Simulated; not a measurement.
# WS: what the fields show

```cif
data_structure
_symmetry_space_group_name_H-M 'P 1'
_symmetry_Int_Tables_number 1
_cell_length_a 3.7333
_cell_length_b 3.7333
_cell_length_c 7.4666
_cell_angle_alpha 60.000
_cell_angle_beta 60.000
_cell_angle_gamma 60.000
_cell_volume 73.59
loop_
_atom_site_label
_atom_site_type_symbol
_atom_site_fract_x
_atom_site_fract_y
_atom_site_fract_z
_atom_site_occupancy
W1 W 0.00000 0.00000 0.00000 1
S1 S 0.25000 0.25000 0.12500 1
W2 W 0.00000 0.00000 0.50000 1
S2 S 0.25000 0.25000 0.62500 1
```

Space group F-43m (the run itself found R3m); started from the zinc blende prototype, which need not be the ambient phase; the program warned that a starting moment wasn't kept; spin-polarised, but the moments vanished.

Level of theory: DFT PBEsol, scalar-relativistic, plane waves, PAW.

The density is the valence pseudo-density of a PAW calculation; it isn't the true density close to the nuclei.

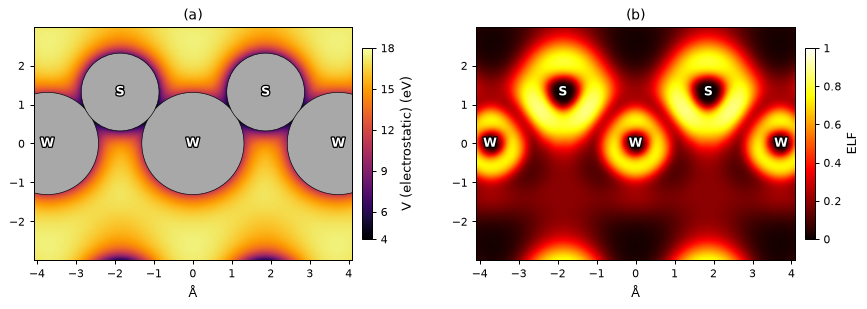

Figure 1. (a) electrostatic potential energy of an electron; (b) electron localisation function on the (11̄0) plane of the calculation cell. Grey discs cover the atomic cores in the potential map.

Q: Interpret the plot.

A: The plane passes through W and S nuclei. W–S (2.29 Å): the ELF peaks at about 0.85 in the valence shell of S, 0.7 Å from its nucleus, and is about 0.45 at the midpoint. The features right at W lie inside the PAW spheres, where the map follows smoothed inner orbitals and isn't to be read closely. Outside the cores the potential energy rises away from the atoms and is highest about 2.3 Å from the nearest atoms; its zero is arbitrary.

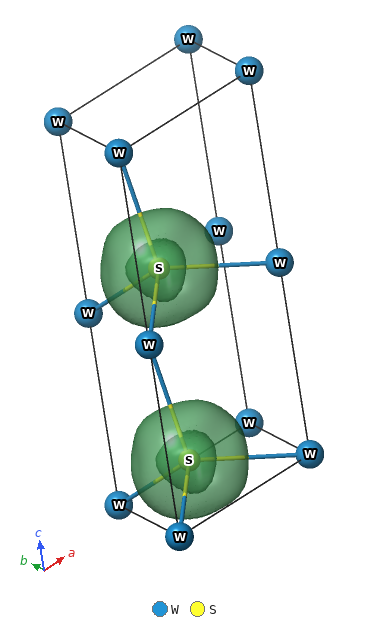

Figure 2. Isosurface of the ELF at 0.65 (green), seen slightly off an axis. Core shells and regions of very low density are left out. Sticks mark near contacts.

Q: Describe the localisation domains.

A: At this value the surface marks out two regions wrapped around S (the valence shell of each), counted in one cell of 4 atoms. Regions shared between cells count once.

Q: Does the calculation give a band gap?

A: It has no gap at the Fermi level in this calculation; for some compounds with open d or f shells that is a failure of the functional, or of the magnetic order tried, and not a property.

A run of the PBEsol single point behind this (4 atoms in its input) needed 64 s on one thread of Intel Xeon at 2.7 GHz, with a peak memory of 0.65 GiB. The command was `dft run input.yaml --threads 1 --pin off --max-ram 2560MiB --backend cpu --events-out ev --progress --plain --runs-dir out`. The host was shared, so the time is rough. The program was a development build.
